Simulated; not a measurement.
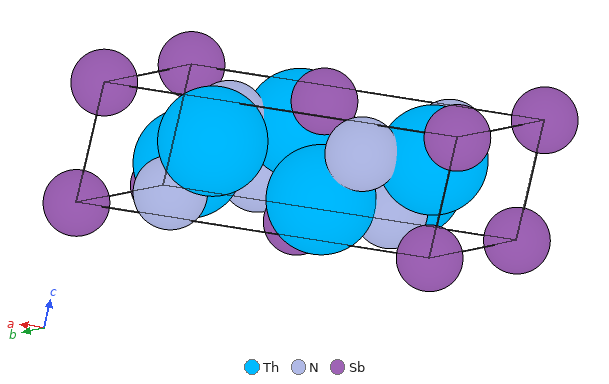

We look at a space-filling model of the crystal from a general direction. Lines trace the edges of the conventional unit cell.

Th₂SbN₂, space group Cm (No. 8), a = 14.46 Å, b = 4.06 Å, c = 4.06 Å, α = 90.00°, β = 106.29°, γ = 90.00°.

Theory: DFT PBE, scalar-relativistic, plane waves, PAW. Numerical settings: a 420 eV plane-wave basis, k-points about 0.22 Å⁻¹ apart, Gaussian smearing of 0.05 eV, no spin polarisation.

What does the calculation say: metal or gapped?

A metal: bands cross the Fermi level.

What is the pressure at this volume?

The computed pressure is 0.8 GPa (compressed: it would expand).

The initial geometry was a structure type known for this compound. The cell was then strained or its atoms displaced on purpose. It went into a calculation with the program.

At this level of theory the cell isn't at rest (force components up to 2.3 eV/Å), so its distances can differ from those at equilibrium, the more so the softer the solid.

Timing: the PBE single point behind this (5 atoms in its input) needed 27 s on 4 threads of Arm Neoverse V2, with a peak memory of 0.96 GiB. The host was shared with other jobs. The program was a development build.
